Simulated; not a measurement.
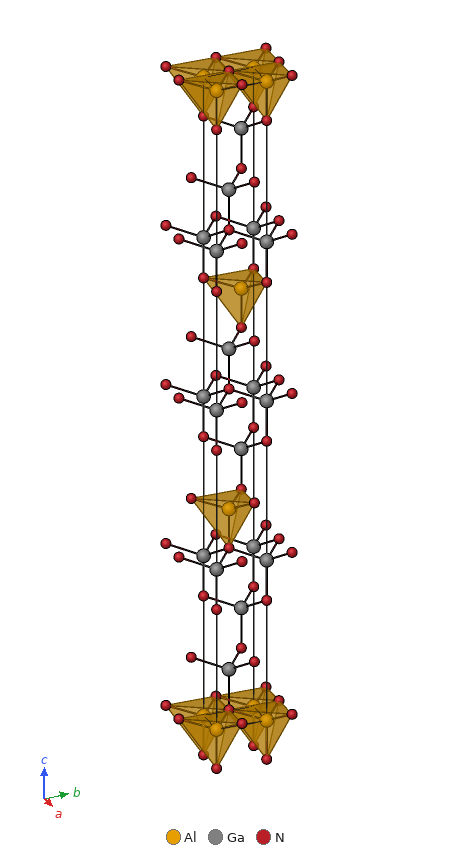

Polyhedral representation of a periodic structure, projected slightly off an axis. The parallelepiped is the conventional unit cell. A few atoms beyond the faces are included.

AlGa3N4, space group R3m (No. 160), a = 3.158 Å, b = 3.158 Å, c = 30.948 Å, α = 90.00°, β = 90.00°, γ = 120.00°. Origin of the cell: a structure type filled with these elements by a generator (whether the compound takes this form wasn't checked). Earlier steps of the study may have refined or changed the cell and positions. It went into a calculation with the program.

This one geometry was computed with an electronic-structure code (DFT, plane waves, PAW) at five levels of theory: r2SCAN, PBE0, PBE with spin-orbit coupling, PBE and HSE06. It was relaxed beforehand with r2SCAN.

Question: Which level gives the highest pressure at this volume, and what does that say about its equilibrium volume?

Answer: Highest: PBE with spin-orbit coupling (5.8 GPa) and PBE (5.8 GPa), which points to the largest equilibrium volume. Lowest, with the smallest volume: r2SCAN (0.0 GPa), PBE0 (-0.3 GPa) and HSE06 (-0.2 GPa). Levels within 0.5 GPa of each other can't be told apart.

Question: How does the band gap change with the level of theory?

Answer: PBE with spin-orbit coupling: a gap of 2.16 eV, direct; PBE: a gap of 2.17 eV, direct; r2SCAN: a gap of 2.62 eV, direct; HSE06: a gap of 3.44 eV, direct; PBE0: a gap of 4.13 eV, direct.

Question: Collect the results in a table.

Answer:
| level | cutoff (eV) | k-mesh of the run's cell | gap (eV) | pressure (GPa) |
| --- | --- | --- | --- | --- |
| r2SCAN | 500 | 10×10×10 | 2.62 | 0.0 |
| PBE0 | 420 | 6×6×6 | 4.13 | -0.3 |
| PBE with spin-orbit coupling | 420 | 10×10×10 | 2.16 | 5.8 |
| PBE | 420 | 10×10×10 | 2.17 | 5.8 |
| HSE06 | 420 | 6×6×6 | 3.44 | -0.2 |

Gaps are taken on the k-mesh, the band path or extra points of each run.

Cost: 5 timed runs behind this (inputs of 8 atoms) took 18 s to 2.9 min of wall time each (median 1.9 min), on 2 threads of AMD EPYC 7R13 (Zen 3), plus one NVIDIA H100 GPU for 3 of the runs. Of these: PBE band structure, 18 s on 2 threads; r2SCAN single point, 28 s on 2 threads; PBE0 single point, 2.1 min on one NVIDIA H100 GPU, with 2 threads; HSE06 single point, 2.9 min on one NVIDIA H100 GPU, with 2 threads. Each time covers all that its run computed. The hosts were shared, and the program was a development build.
